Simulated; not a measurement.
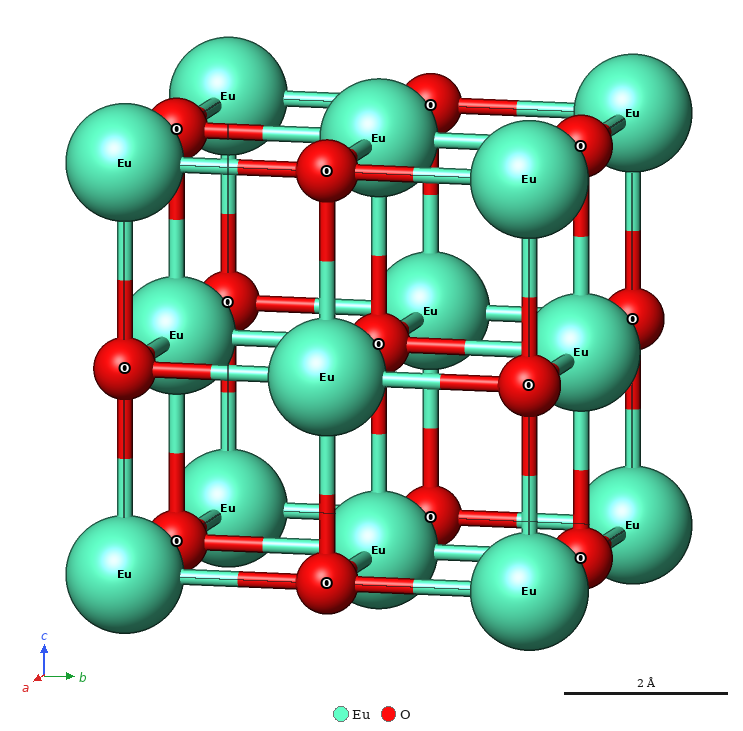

A ball-and-stick rendering, viewed slightly off an axis. The conventional unit cell is drawn as a box. Cell: a = 5.15 Å, b = 5.15 Å, c = 5.15 Å, α = 90.00°, β = 90.00°, γ = 90.00°.

Shown is a generated cell, made by putting these elements into a known structure type (the compound may or may not exist in this form), as it stood before any relaxation. The program was used for an electronic-structure calculation on it.

Q: Summary of the structure:

A: Its composition is EuO. The atoms follow space group Fm-3m (No. 225); the Bravais lattice is face-centred cubic. The prototype is rock salt (NaCl type). The cell comprises 4 formula units: 4 Eu, 4 O. Around each Eu lie six O in an octahedral arrangement at about 2.6 Å. Each O atom is coordinated by six Eu in an octahedral arrangement at about 2.6 Å. The bonds build a three-dimensional framework.

Electronic-structure method: DFT, PAW plane waves, r2SCAN. Parameters: plane-wave cutoff 500 eV, k-points about 0.34 Å⁻¹ apart, Fermi-Dirac smearing of 0.052 eV, collinear spins.

Q: Which atoms carry magnetic moments in this run, and how do they order?

A: The state reached is ferromagnetic. Sizes: Eu 6.7 μB; net moment 14.0 μB in the run's cell of 4 atoms.

Q: Is it conducting or gapped at this level?

A: No gap: in this calculation bands cross the Fermi level.

Q: Predict the Bader charges.

A: Eu +1.49 e; O -1.49 e.

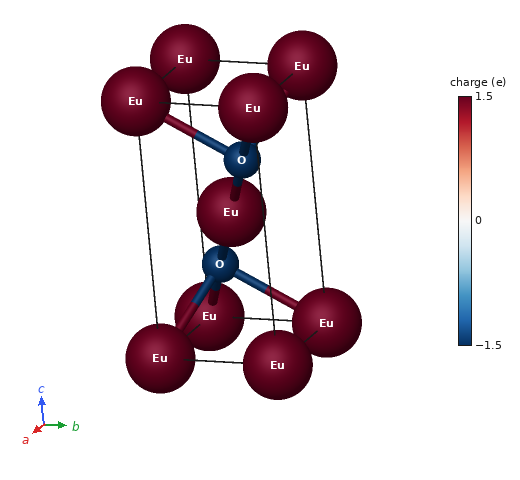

The atoms coloured by those charges. The run's cell of 4 atoms is drawn in a reduced setting, so axes and origin can differ from the first picture.

Q: Has the structure come to rest?

A: No. All forces vanish to within 0.01 eV/Å. The pressure is -5.4 GPa, so the cell would contract.

The run behind this (4 atoms in its input) took 56 s of wall time on one thread (processor not recorded). The program was a development build.
